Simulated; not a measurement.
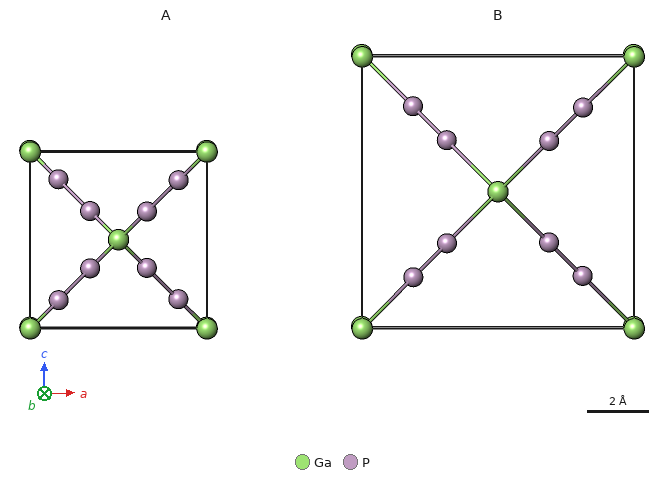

Two geometries of crystalline GaP4 (a generated structure, set up in Pn-3m) (coarse preliminary run), drawn at one scale. One is the start of a relaxation, the other its converged end. Style: ball-and-stick. Shown: the cell of the calculation, from a free direction.

Computed with DFT PBE, scalar-relativistic, plane waves, PAW. Set-up: plane-wave cutoff 420 eV; k-point mesh 4 × 4 × 4; occupations gaussian; smearing width 0.1 eV; no spin polarisation; cell and atoms relaxed; force threshold 0.04 eV/Å; at most 70 steps.

Which geometry has the lower energy?

Structure B is the relaxed one. The largest moves relative to the cell, 0.43 Å, are those of P atoms. Ga stays in place. The drawn cell changes as follows: a = b = c 5.853 → 9.004 Å (+53.8 %); the volume changes by +264.1 %. Near-neighbour distances that change, for instance: P–P 2.661 → 4.788 Å, Ga–P 1.630 → 2.932 Å, P–P 1.809 → 1.933 Å. The space group stays Pn-3m (No. 224). The energy falls by 5628 meV per atom in 18 accepted moves (22 points after the start). The largest force component goes from 14 to 0.034 eV/Å. Pressure: 120.74 GPa at the start and 0.07 GPa at the end. The line search rejected the trial step at point 16 of the run, counted from 0. The SCF was repeated 3 times at an unchanged geometry on a basis and grid sized afresh for the cell, which shifted the energy by 218 meV per atom at most. Cost: 11 min on 1 thread of Intel(R) Xeon(R) Processor @ 2.50GHz (Skylake/Cascade Lake) (shared host), peak memory 0.9 GiB.
